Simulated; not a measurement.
# HfS2: band-structure calculation (part 2 of 2)

HfS2 (P-3m1, 3 atoms in the cell); DFT, r2SCAN, plane waves, PAW, no spin polarisation; cutoff 500 eV, 12×12×4 k-mesh, fixed occupations. The structure was built on a prototype by a generator. The geometry comes from this level: r2scan-rvv10.

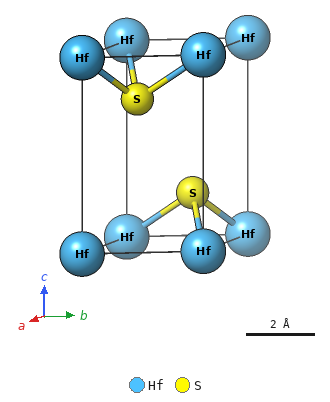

**Figure 1.** The structure (ball-and-stick view of the cell of the calculation, seen slightly off an axis).

File v_z.tsv:
```
# z_ang	v_es[eV]	v_tot[eV]
# format = dft-planar-average/11
# xc	r2scan
# density_cutoff_ev	2000
# datasets	Hf=:simpson_from_first_knot:soft:shift=0	S=:simpson_from_first_knot:soft:shift=0
# lattice	3.630295957	0.000000000	0.000000000
# lattice	-1.815147978	3.143928522	0.000000000
# lattice	0.000000000	0.000000000	5.878358144
# sites	3
# site	72	0.000000000	0.000000000	0.000000000
# site	16	0.000000000	2.095952348	1.438010829
# site	16	1.815147978	1.047976174	4.440347315
0.000000	-1.120728e0	-1.478672e1
0.130630	-9.798408e-1	-1.454784e1
0.261260	-5.443285e-1	-1.385802e1
0.391891	2.011076e-1	-1.279899e1
0.522521	1.194826e0	-1.146363e1
0.653151	2.132794e0	-1.021427e1
0.783781	2.678124e0	-9.378455e0
0.914411	2.836958e0	-9.014141e0
1.045041	2.884901e0	-8.948170e0
1.175672	3.088774e0	-8.837415e0
1.306302	3.469581e0	-8.519250e0
1.436932	3.961347e0	-7.883449e0
1.567562	4.567756e0	-6.948973e0
1.698192	5.377832e0	-5.614621e0
1.828823	6.553970e0	-3.849261e0
1.959453	8.196757e0	-1.539385e0
2.090083	1.010556e1	1.146829e0
2.220713	1.183173e1	3.676800e0
2.351343	1.305253e1	5.719416e0
2.481973	1.380799e1	7.214206e0
2.612604	1.427991e1	8.345520e0
2.743234	1.455642e1	9.127394e0
2.873864	1.468377e1	9.707939e0
3.004494	1.468377e1	9.707939e0
3.135124	1.455642e1	9.127394e0
3.265755	1.427991e1	8.345520e0
3.396385	1.380799e1	7.214206e0
3.527015	1.305253e1	5.719416e0
3.657645	1.183173e1	3.676800e0
3.788275	1.010556e1	1.146829e0
3.918905	8.196757e0	-1.539385e0
4.049536	6.553970e0	-3.849261e0
4.180166	5.377832e0	-5.614621e0
4.310796	4.567756e0	-6.948973e0
4.441426	3.961347e0	-7.883449e0
4.572056	3.469581e0	-8.519250e0
4.702687	3.088774e0	-8.837415e0
4.833317	2.884901e0	-8.948170e0
4.963947	2.836958e0	-9.014141e0
5.094577	2.678124e0	-9.378455e0
5.225207	2.132794e0	-1.021427e1
5.355837	1.194826e0	-1.146363e1
5.486468	2.011076e-1	-1.279899e1
5.617098	-5.443285e-1	-1.385802e1
5.747728	-9.798408e-1	-1.454784e1
```

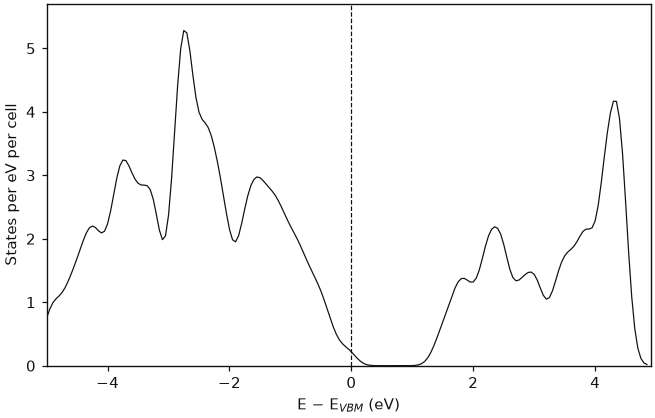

**Figure 2.** Density of states (the curve is built from the levels of the k mesh with Gaussians 0.3 eV wide, which also blur the band edges), with energies from the valence-band top. There is a gap of 1.34 eV on the k-point mesh. Small ripples come from the finite k-point mesh.

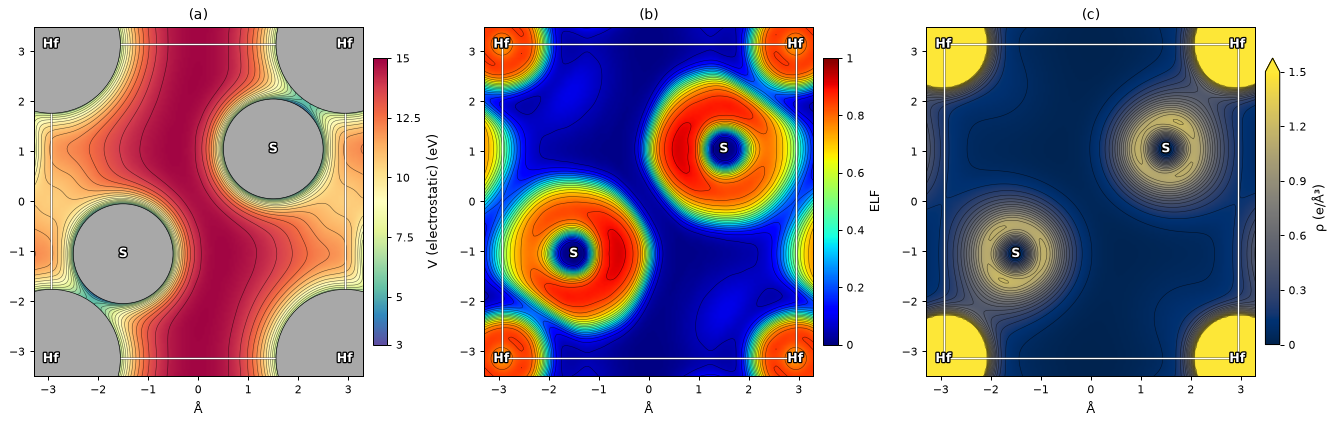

**Figure 3.** (a) electrostatic potential energy of an electron; (b) ELF; (c) valence charge density (pseudo) on the (110) plane of the conventional cell. Grey discs, where drawn, cover atomic cores. The plane passes through Hf and S nuclei. Hf–S (2.54 Å): ρ is about 0.47 e/Å³ halfway; the ELF is about 0.40 at the midpoint. Away from the nuclei the density in this plane falls to 0.01 e/Å³ at its lowest. The strong features right at Hf lie inside the PAW spheres (semicore, d or f shells) and say nothing about bonding. Outside the cores the potential energy rises away from the atoms and is highest about 2.2 Å from the nearest atoms; outside the discs it spans about 11 eV, and its zero is arbitrary. In a PAW calculation such maps are meaningful between the atoms, not at the nuclei.

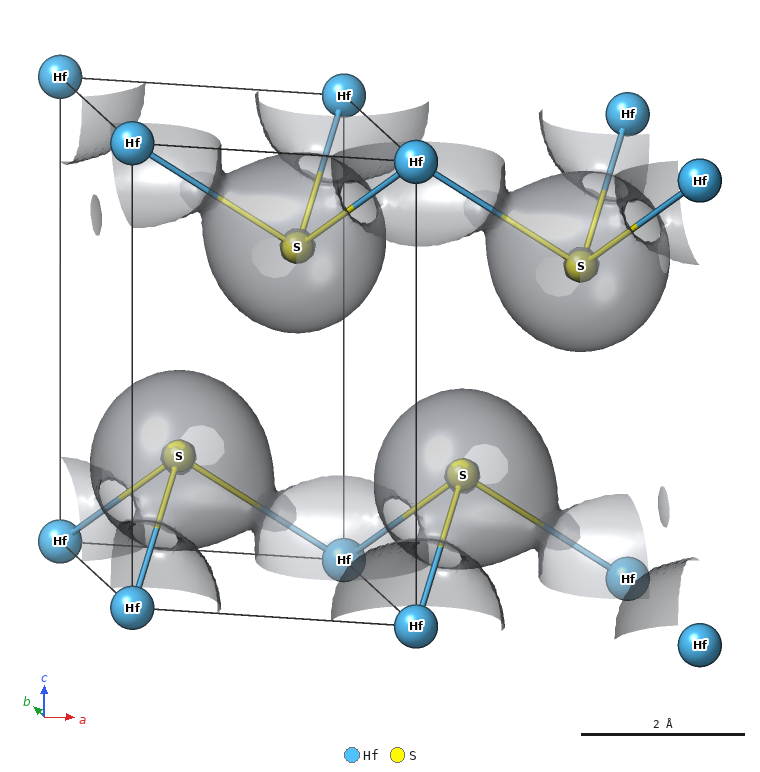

**Figure 4.** Isosurface of the valence charge density (pseudo) at 0.4 e/Å³ (grey), seen slightly off an axis. Sticks mark near contacts. The outline is the cell set on symmetry axes. At this value the density is joined into sheets; it holds about 85 % of the electrons treated as valence (semicore included). On the grid the lowest density along these lines, outside the cores, is 0.47 e/Å³ (Hf–S, 2.54 Å).

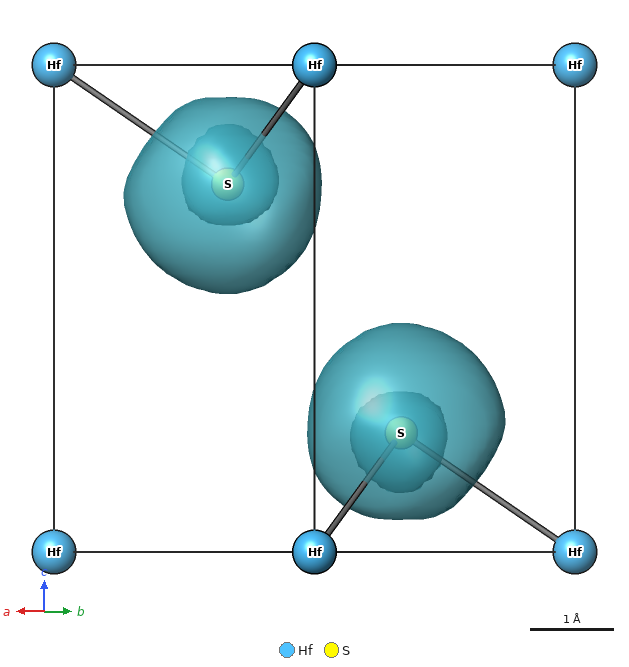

**Figure 5.** Isosurface of the electron localisation function at 0.75 (cyan), seen along [110]. Only the valence region is drawn (cores and ρ < 0.01 e/Å³ removed). Sticks mark near contacts. The outline is the cell set on symmetry axes. Values along some short contacts: Hf–S (2.54 Å): the ELF is about 0.40 at the midpoint.

This output came from the following input.

The input:
```yaml
crystal:
  lattice:
    - [3.6302959568, 0.0, 0.0]
    - [-1.8151479784, 3.1439285218, 0.0]
    - [0.0, 0.0, 5.8783581437]
  atoms:
    - { symbol: Hf, position: [0.0, 0.0, 0.0] }
    - { symbol: S, position: [0.3333333333, 0.6666666667, 0.2446279716] }
    - { symbol: S, position: [0.6666666667, 0.3333333333, 0.7553720284] }
kpoints:
  mp_grid: { grid: [12, 12, 4] }
  band_path:
    path:
      - [0.0, 0.0, 0.0]
      - [0.5, 0.0, 0.0]
      - [0.3333333333, 0.3333333333, 0.0]
      - [0.0, 0.0, 0.5]
      - [0.5, 0.0, 0.5]
      - [0.3333333333, 0.3333333333, 0.5]
      - [-0.083333, 0.002604, 0.002604]
      - [0.0, 0.5, 0.5]
      - [0.0, 0.25, 0.25]
    npoints: 1
hamiltonian:
  xc: r2scan
scf:
  occupations: { method: fixed }
  n_extra_bands: 4
output:
  forces: true
  stress: true
  eigenvalues: true
  write_density: true
  write_potential: true
  elf: true
  volumetric_format: npy
```

Launched with:
```bash
dft run input.yaml --threads 2 --pin off --max-ram 2211MiB --backend cpu --events-out ev --progress --plain --runs-dir out
```

Results in brief:

```csv
quantity,value
outcome,converged
space group (tolerance 0.01 Å),P-3m1 (164)
electrons treated,38
free energy,−17550.0963 eV
Fermi energy,8.832 eV
gap on the k-point mesh,1.34 eV
pressure,0.97 GPa
largest force (length of the vector),0.037 eV/Å
hardware,"2 threads of an Arm (aarch64) CPU, shared host"
wall time,8.9 s (CPU time 17 s)
peak memory,0.61 GiB
```

Notes:

Spin–orbit coupling is left out, which matters for Hf.
